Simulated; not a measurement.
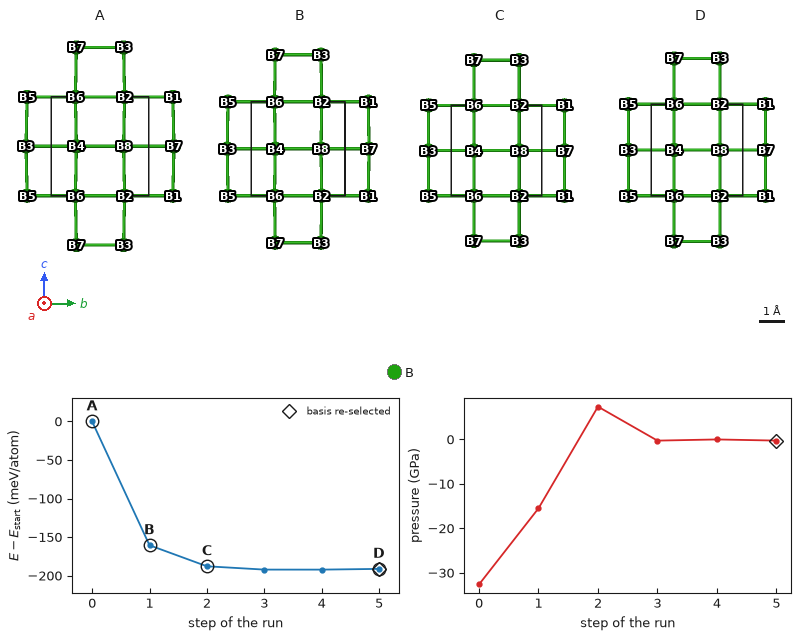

Frames of a relaxation of a crystal of B (a generated structure, set up in P4_2/mmc) (coarse preliminary run), marked on the history of the run. A ball-and-stick model of the cell of the calculation, seen along the a axis.

Computed with DFT PBE, scalar-relativistic, plane waves, PAW.

Input
```yaml
crystal:
  lattice:
    - [4.02924355, 0.0, 0.0]
    - [0.0, 4.02924355, 0.0]
    - [0.0, 0.0, 4.08259069]
  atoms:
    - { symbol: B, position: [0.74166637, 0.24746059, 0.0] }
    - { symbol: B, position: [0.25833363, 0.75253941, 0.0] }
    - { symbol: B, position: [0.75253941, 0.74166637, 0.5] }
    - { symbol: B, position: [0.24746059, 0.25833363, 0.5] }
    - { symbol: B, position: [0.74166637, 0.75253941, 0.0] }
    - { symbol: B, position: [0.25833363, 0.24746059, 0.0] }
    - { symbol: B, position: [0.75253941, 0.25833363, 0.5] }
    - { symbol: B, position: [0.24746059, 0.74166637, 0.5] }
basis:
  ecutwfc: 420
kpoints:
  mp_grid: { grid: [4, 4, 4] }
hamiltonian:
  xc: pbe
scf:
  occupations: { method: gaussian, width: 0.1 }
  lower_state_search: "off"
output:
  forces: true
  stress: true
  eigenvalues: true
relax:
  adjacent_minimum: "off"
  f_tol: 0.04
  max_steps: 70
  cell: { stress_tol: 0.4 }
```

Command:
```bash
dft run input.yaml --threads 1 --pin off --max-ram 2560MiB --backend cpu --events-out ev --progress --plain --runs-dir out
```

**Describe the path.**

The energy falls by 191 meV per atom in 4 accepted moves (5 points after the start). Largest force component: 0.12 eV/Å at the start, 0.00043 eV/Å at the end. The pressure goes from −32.60 to −0.26 GPa. At 1 point the geometry stayed and the basis and grid were re-selected for the new cell (energy shift of 0.9 meV per atom at most each time). The largest moves relative to the cell, 0.033 Å, are those of 8 atoms (B1, B2, B3, B4 and others). B3 goes along [−1 3 0]. The drawn cell changes as follows: a = b 4.029 → 3.779 Å (−6.2 %), c 4.083 → 3.780 Å (−7.4 %); the volume changes by −18.5 %. Some distances before and after: B1–B6 2.082 → 1.890 Å, B1–B5 2.035 → 1.890 Å, B1–B5 (another image) 1.994 → 1.890 Å, B1–B6 (another image) 1.947 → 1.890 Å. Bond angles that change, for instance: B8–B2–B8 176.5° → 180.0°. The space group (tolerance 0.01 Å) goes from P4_2/mmc (No. 131) to Pm-3m (No. 221). The run took 16 s on 1 thread of Intel(R) Xeon(R) Processor @ 2.50GHz (Skylake/Cascade Lake) (shared host), peak memory 0.34 GiB. Energy changes below include the shifts from bases selected anew. From step 0 to 1: volume −12.0 %, energy −161 meV per atom. From step 1 to 2: B atoms move most (0.02 Å), volume −10.1 %, energy −27.2 meV per atom. From step 2 to 5: volume +3.0 %, energy −3.4 meV per atom.

Limits of the set-up: the k-point mesh may be coarse for a cell with partly filled bands.
